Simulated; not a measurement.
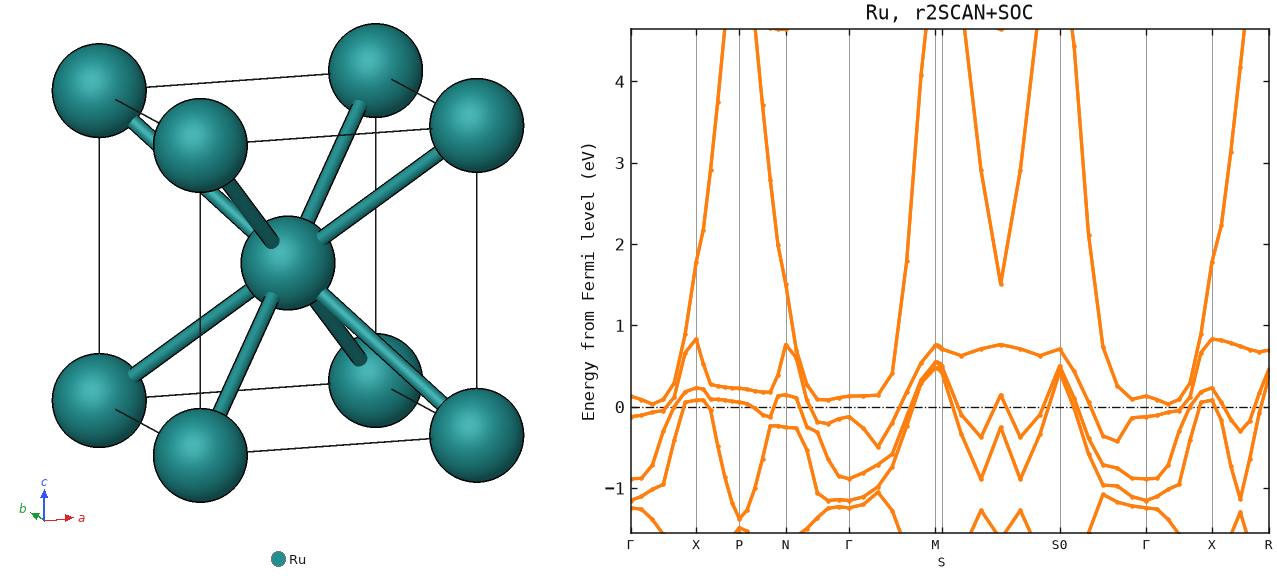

Band structure, beside the structure. Energies are counted from the Fermi level. The path runs straight from each named point to the next. The path has few k points, so lines between them are rough.

The input:

```
crystal:
  lattice:
    - [-1.854147, 1.854147, 1.992015]
    - [1.854147, -1.854147, 1.992015]
    - [1.854147, 1.854147, -1.992015]
  atoms:
    - { symbol: Ru, position: [0.0, 0.0, 0.0] }
  symmetry: { detect: false, tolerance: 0.0003 }
kpoints:
  mp_grid: { grid: [11, 11, 11], shift: [0, 0, 0] }
  band_path:
    path:
      - [0.0, 0.0, 0.0]
      - [0.0, 0.0, 0.5]
      - [0.25, 0.25, 0.25]
      - [0.0, 0.5, 0.0]
      - [0.0, 0.0, 0.0]
      - [0.5, 0.5, -0.5]
      - [0.46659236, 0.53340764, -0.46659236]
      - [-0.46659236, 0.46659236, 0.46659236]
      - [0.0, 0.0, 0.0]
      - [0.0, 0.0, 0.5]
      - [-0.43318471, 0.43318471, 0.5]
    npoints: 6
magnetization:
  noncollinear: true
  spin_orbit: true
scf:
  occupations: { method: fermi_dirac }
  lower_state_search: "off"
  max_iter: 200
hamiltonian:
  pseudopotentials: { kind: paw_fr }
  xc: r2scan
basis:
  ecutwfc: 500
  fft_grid_basis: typed
output:
  forces: true
  stress: true
  eigenvalues: true
  bader: true
  populations: true
  elf: true
  write_potential: true
  volumetric_format: npy
  dos:
    e_range: [-12, 8]
    de: 0.05
    projected: { site_lists: { Ru: [Ru] } }
    method: { smearing: { sigma: 0.1, scheme: gaussian } }
checkpoint:
  read: saved_state
```

**Is there a gap at the Fermi level?**

A metal: bands cross the Fermi level along this path.

**By band count a gap could open at this filling. What closes it?**

The last band that the electron count would fill rises to 0.55 eV above the Fermi level at M, leaving holes there, and the next band dips to 0.49 eV below it between Γ and M, holding electrons: an overlap of 1.04 eV.

The structure was built from a prototype or by substitution, so it need not be a known phase. The cell is at −35 GPa in this functional.

The run behind this took 4.5 min of wall time on 2 threads (processor not recorded). The program was a development build.
